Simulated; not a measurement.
System: TiO₂, space group C2/m (No. 12) (cell built by us, not taken from a database).

Starting cell:
```
Ti O
1.0
     4.49734   -1.49413   -0.01279
     4.49734    1.49413   -0.01279
    -0.89709    0.00000    5.08134
Ti O
2 4
Direct
  0.27337 0.27337 0.26246
  0.72663 0.72663 0.73754
  0.64294 0.64294 0.38061
  0.13900 0.13900 0.88441
  0.35706 0.35706 0.61939
  0.86100 0.86100 0.11559
```

Method: harmonic phonon frequencies at the zone centre with atoms at rest in the given cell, without the long-range term of polar modes, the three translations left out, imaginary frequencies are negative; plane waves with PAW datasets, Γ-centred k mesh. Level: PBE with D3(BJ), no spin polarisation.

- wave cutoff: 420 eV
- k mesh: 8×8×6
- occupations: fixed
- pressure: 0 GPa
- phonon method: linear response

What does the calculation give for the zone-centre optical phonon frequencies (the three acoustic modes are left out)?

No frequency is imaginary, so the structure is stable to these displacements (zone-boundary modes weren't tested here). The highest mode lies at 672.5 cm⁻¹ (without the field of polar modes).

| frequency (cm⁻¹) |
| --- |
| 129.6 |
| 150.1 |
| 212.6 |
| 215.9 |
| 315.4 |
| 367.6 |
| 418.6 |
| 437.5 |
| 481.3 |
| 491.5 |
| 492.0 |
| 520.2 |
| 605.8 |
| 637.6 |
| 672.5 |

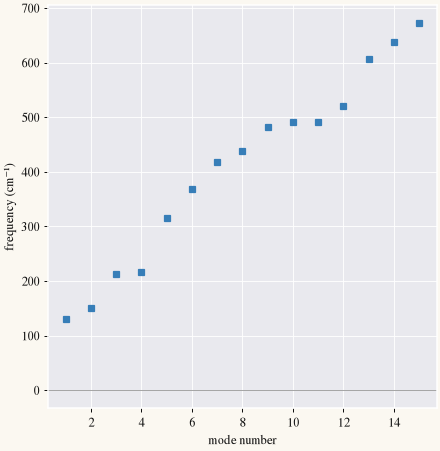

Run time: the PBE+D3(BJ) phonon run behind this took 11 min of wall time on one thread of Arm Neoverse V2, with a peak memory of 1.8 GiB. The command was `dft run input.yaml --threads 1 --pin off --max-ram 2560MiB --backend cpu --events-out ev --progress --plain --runs-dir out`. The host was shared, and the program was a development build.
